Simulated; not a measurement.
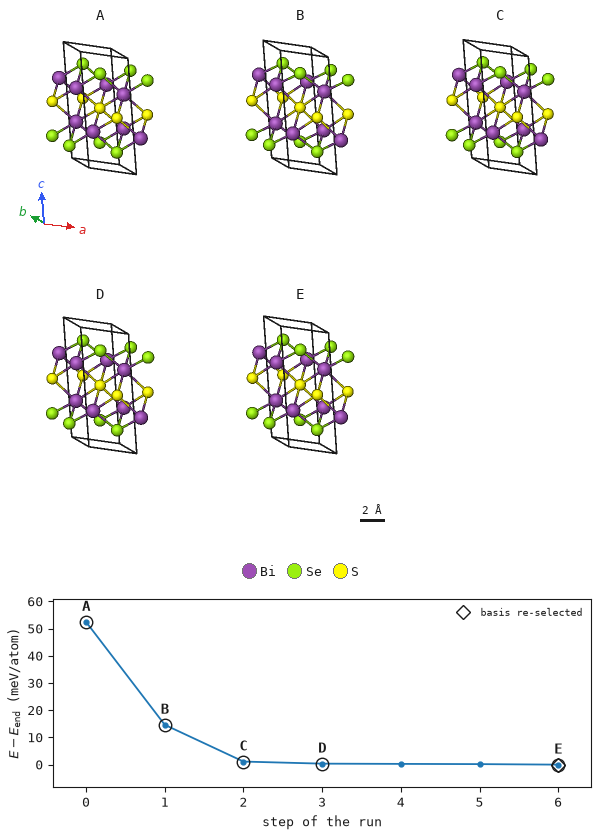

Frames of a relaxation of a crystal of Bi2Se2S (a generated structure, set up in R-3m), marked on the history of the run. The picture is a ball-and-stick view of the cell of the calculation, seen slightly off an axis.

The start is a swapped structure.

These are results of DFT, PAW plane waves, r2SCAN, not measurements. Settings: plane-wave cutoff 500 eV; k-point mesh 6 × 6 × 6; occupations fermi dirac; smearing width 0.0199 eV; no spin polarisation; cell and atoms relaxed; at most 40 steps.

Q: What happens along the run?

A: The largest moves relative to the cell, 0.11 Å, are those of Bi atoms. By element the largest moves are Bi 0.11 Å, Se 0.08 Å. S stays in place. The volume changes by +5.2 %, with a = b 4.092 → 4.113 Å (+0.5 %), c 9.843 → 10.226 Å (+3.9 %), α 78.0° → 78.4°, β 102.0° → 101.6°. Near-neighbour distances that change, for instance: Bi–S 2.883 → 2.998 Å, Bi–Se 2.909 → 2.849 Å. Bond angles that change, for instance: Bi–S–Bi 90.4° → 86.6°, Bi–S–Bi 89.6° → 93.4°, S–Bi–S 90.4° → 86.6°. The space group stays R-3m (No. 166). The energy falls by 52.5 meV per atom in 5 accepted moves (6 points after the start). The largest force component goes from 1.6 to 0.0015 eV/Å. Pressure: 1.30 GPa at the start and 0.01 GPa at the end. The SCF was repeated once at an unchanged geometry on a basis and grid sized afresh for the cell, which shifted the energy by 0.2 meV per atom at most. The run took 4.4 min on 2 threads of Arm Neoverse N1, on a shared host, peak memory 0.84 GiB. Energy changes below include the shifts from bases selected anew. From step 0 to 1: Bi atoms move most (0.20 Å), volume +3.5 %, energy −37.8 meV per atom. From step 1 to 2: Bi atoms move most (0.06 Å), volume +0.2 %, energy −13.5 meV per atom. From step 2 to 3: Se atoms move most (0.04 Å), volume +1.0 %, energy −0.8 meV per atom. From step 3 to 6: Se atoms move most (0.02 Å), volume +0.5 %, energy −0.4 meV per atom.
